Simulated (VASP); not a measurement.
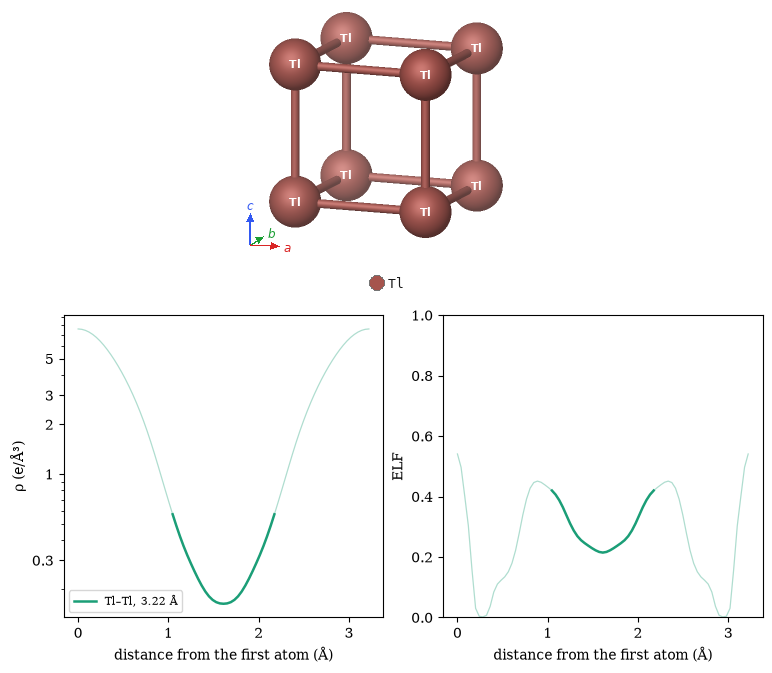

*Tl. Valence electron density and electron localisation function along straight lines between neighbouring atoms. Thin, pale parts lie inside the atomic spheres. The structure is drawn too.*

Space group Pm-3m; a generated structure, not necessarily the stable one; changed on purpose from its base cell (volume × 0.92).

Level of theory: Kohn-Sham DFT of a periodic cell, revPBE, VASP PAW PBE potentials, recommended in VASP 6.6.1.

In a PAW calculation such maps are meaningful between the atoms, not at the nuclei.

**What can be read from the curves?**

Tl–Tl (3.22 Å): ρ at the midpoint is about 0.16 e/Å³; the ELF is about 0.20 at the midpoint (no shared electron pair shows on this line).

Time and hardware: the revPBE single point behind this took 6.2 s of wall time on one MPI rank of AMD EPYC 9R45 (Zen 5). Launch command: `mpirun -np 1 vasp_std > vasp.out`. The host was shared, so the time is rough.
